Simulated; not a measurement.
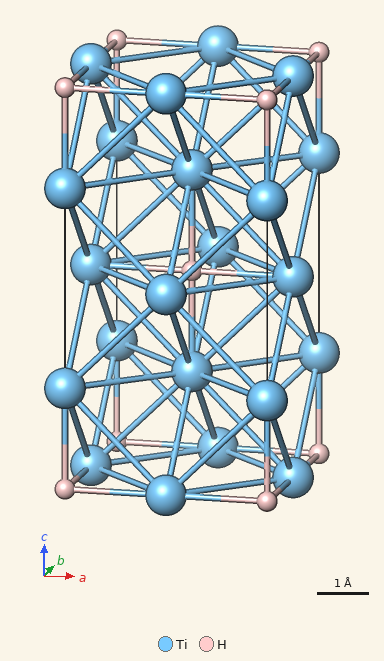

Normal modes of a crystal of Ti4H (a generated structure), space group I4/mmm (No. 139), at the zone centre. A ball-and-stick model of the conventional cell (2 times the calculation's cell), seen slightly off an axis. Lengths and directions refer to the drawn axes.

Level of theory: DFT PBE, scalar-relativistic, plane waves, PAW. (plane-wave cutoff 420 eV; k-point mesh 12 × 12 × 12; occupations fermi dirac; smearing width 0.15 eV; no spin polarisation)

The frequencies depend somewhat on the k-mesh and the smearing.

### List the optical modes.

The calculation's cell holds 5 atoms, so there are 12 optical modes, in 8 levels. The optical modes span B₂u + 3E_u + A₁g + E_g + 2A₂u. No level is unstable.

```
level  symmetry  frequency (cm⁻¹)         activity
    1       B₂u               157           silent
    2       E_u               177  infrared-active
    3       A₁g               182     Raman-active
    4       E_u               204  infrared-active
    5       E_g               210     Raman-active
    6       A₂u               222  infrared-active
    7       E_u               920  infrared-active
    8       A₂u              1015  infrared-active
```

In this calculation the crystal has no gap, so free carriers would screen its infrared response.

The displacement patterns (one member of each degenerate set), 6 of the levels:

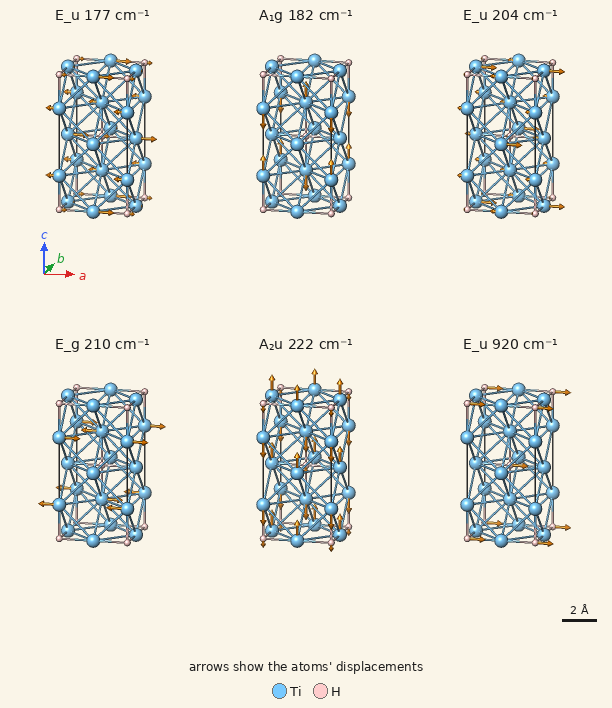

The PBE phonon run behind this needed 25 min of wall time on one thread of Intel Xeon at 2.7 GHz, with a peak memory of 1.9 GiB. The command was `dft run input.yaml --threads 1 --pin off --max-ram 2560MiB --backend cpu --events-out ev --progress --plain --runs-dir out`. The host was shared, so the time is rough. The program was a development build.
